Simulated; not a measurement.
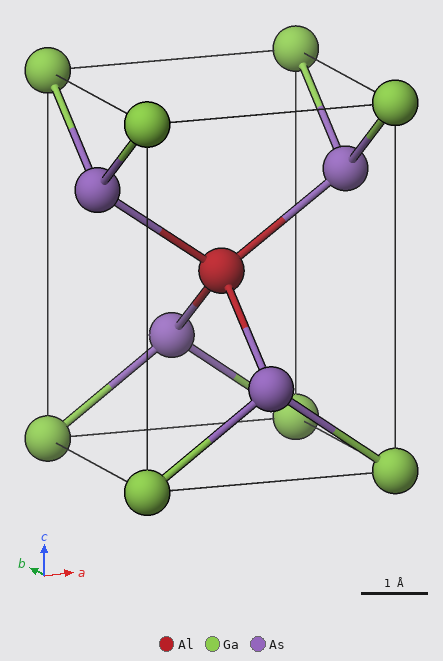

Phonons of solid AlGaAs$_{2}$ (a generated structure), space group P-4m2 (No. 115), at the zone centre. The picture is a ball-and-stick view of the cell of the calculation, seen slightly off an axis.

Level of theory: DFT PBE, scalar-relativistic, plane waves, PAW. (plane-wave cutoff 420 eV; k-point mesh 8 × 8 × 6; occupations fixed; no spin polarisation)

Frequencies are those without the non-analytic (LO–TO) term.

Question: Give the spectrum at this point.

Answer: The calculation's cell holds 4 atoms, so there are 9 optical modes, in 6 levels. The optical modes span 3E + A₁ + 2B₂. No level is unstable.

```
level  symmetry  frequency (cm⁻¹)                    activity
    1         E                86  infrared- and Raman-active
    2        A₁               207                Raman-active
    3         E               236  infrared- and Raman-active
    4        B₂               240  infrared- and Raman-active
    5         E               339  infrared- and Raman-active
    6        B₂               358  infrared- and Raman-active
```

The modes drawn as arrows (one member of each degenerate set):

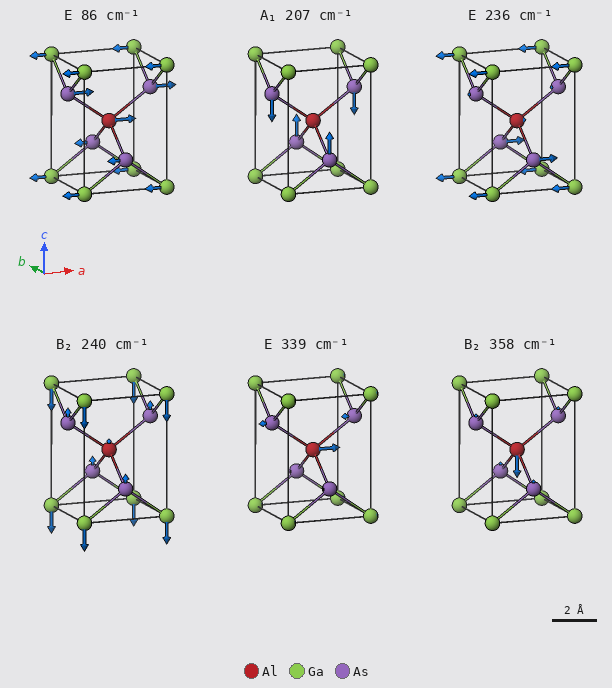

The PBE phonon run behind this took 18 min (wall time) on one thread of Intel Xeon Platinum 8259CL (Skylake/Cascade Lake), with a peak memory of 2.2 GiB. Launch command: `dft run input.yaml --threads 1 --pin off --max-ram 3072MiB --backend cpu --events-out ev --progress --plain --runs-dir out`. The host was shared, so the time is rough. The program was a development build.
